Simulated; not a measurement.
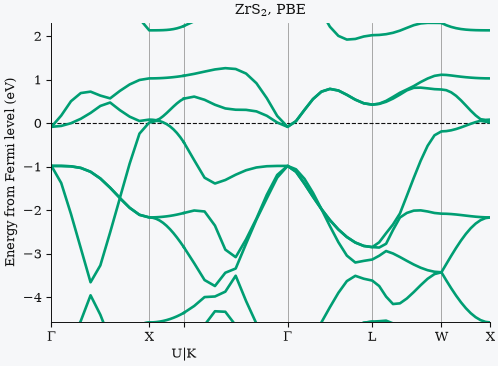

Band structure of ZrS$_{2}$, space group Fm-3m, 3 atoms in the cell, fluorite type. Level of theory: DFT, PBE, plane waves, PAW, no spin polarisation, 8×8×8 k mesh, 420 eV cutoff. Energies are counted from the Fermi level.

A metal: bands cross the Fermi level along this path. The last band that the electron count would fill rises to 0.05 eV above the Fermi level between W and X, leaving holes there, and the next band dips to 0.09 eV below it at Γ, holding electrons: an overlap of 0.14 eV.

Cost: the PBE band structure behind this (3 atoms in its input) took 6.1 s of wall time on 2 threads of AMD EPYC (Zen 3), with a peak memory of 0.36 GiB. The host was shared with other jobs. The program was a development build.
